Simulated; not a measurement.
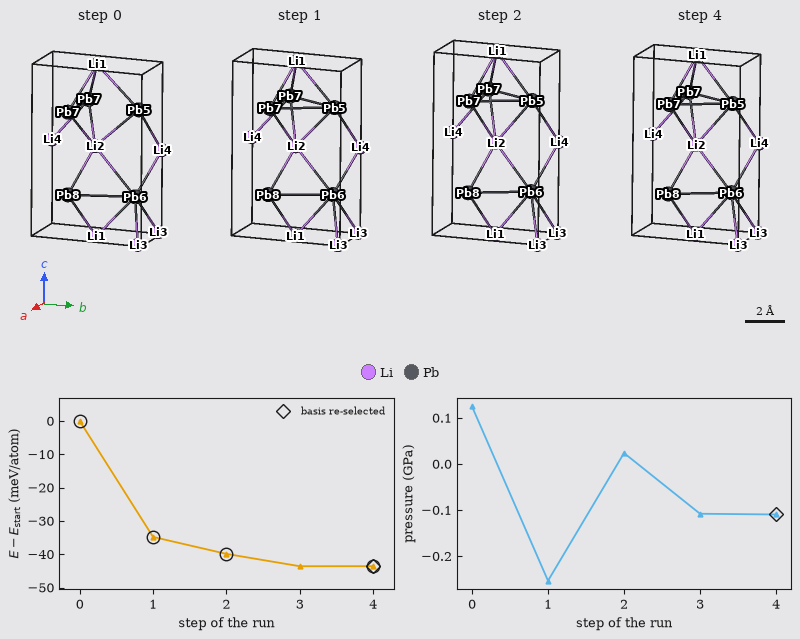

Frames of a relaxation of a crystal of LiPb (a generated structure, set up in P1) (coarse preliminary run), marked on the history of the run. A ball-and-stick model of the cell of the calculation, seen slightly off an axis.

Level of theory: DFT PBE, scalar-relativistic, plane waves, PAW. (plane-wave cutoff 420 eV; k-point mesh 6 × 4 × 4; occupations gaussian; smearing width 0.2 eV; no spin polarisation; cell and atoms relaxed; force threshold 0.025 eV/Å; at most 60 steps)

What happens along the run?

After 3 accepted moves (4 points after the start) the energy has fallen by 43.6 meV per atom. Largest force component: 0.58 eV/Å at the start, 0.017 eV/Å at the end. The pressure goes from 0.12 to −0.11 GPa. At 1 point the geometry stayed and the basis and grid were re-selected for the new cell (energy shift of less than 0.05 meV per atom at most each time). The atom that moves furthest relative to the cell is Pb5 (0.26 Å roughly along [−1 −3 0]). Largest moves by element: Pb 0.26 Å, Li 0.18 Å. The drawn cell changes as follows: a 3.505 → 3.440 Å (−1.9 %), b 6.047 → 5.866 Å (−3.0 %), c 9.175 → 9.550 Å (+4.1 %), α 91.9° → 90.9°, β 91.0° → 90.3°, γ 90.3° → 90.1°; the volume changes by −0.9 %. Some distances before and after: Pb5–Pb7 3.805 → 3.401 Å, Pb5–Pb7 (another image) 3.754 → 3.402 Å, Li3–Pb6 2.800 → 3.087 Å, Li2–Pb7 2.846 → 3.101 Å. Bond angles that change, for instance: Pb5–Li2–Pb7 76.9° → 66.7°, Pb5–Li3–Pb6 155.0° → 145.0°, Pb5–Li2–Pb6 91.2° → 100.4°. The space group stays P1 (No. 1). The run took 3.8 min on 1 thread of Arm Neoverse V1, on a shared host, peak memory 0.58 GiB. From step 0 to 1: Pb5 moves most (0.19 Å), volume −0.8 %, energy −34.8 meV per atom. From step 1 to 2: Li1 moves most (0.11 Å), volume +0.5 %, energy −5.1 meV per atom. From step 2 to 4: Li1 moves most (0.02 Å), volume −0.5 %, energy −3.7 meV per atom.

| step | E − E(0), meV/atom | largest force component, eV/Å | pressure, GPa | volume, Å³/atom | note |
| --- | --- | --- | --- | --- | --- |
| 0 | 0.00 | 0.5796 | 0.12 | 24.292 |  |
| 1 | -34.79 | 0.1313 | -0.25 | 24.087 |  |
| 2 | -39.88 | 0.0338 | 0.02 | 24.214 |  |
| 3 | -43.59 | 0.0173 | -0.11 | 24.084 |  |
| 4 | -43.57 | 0.0173 | -0.11 | 24.084 | same geometry, new basis |
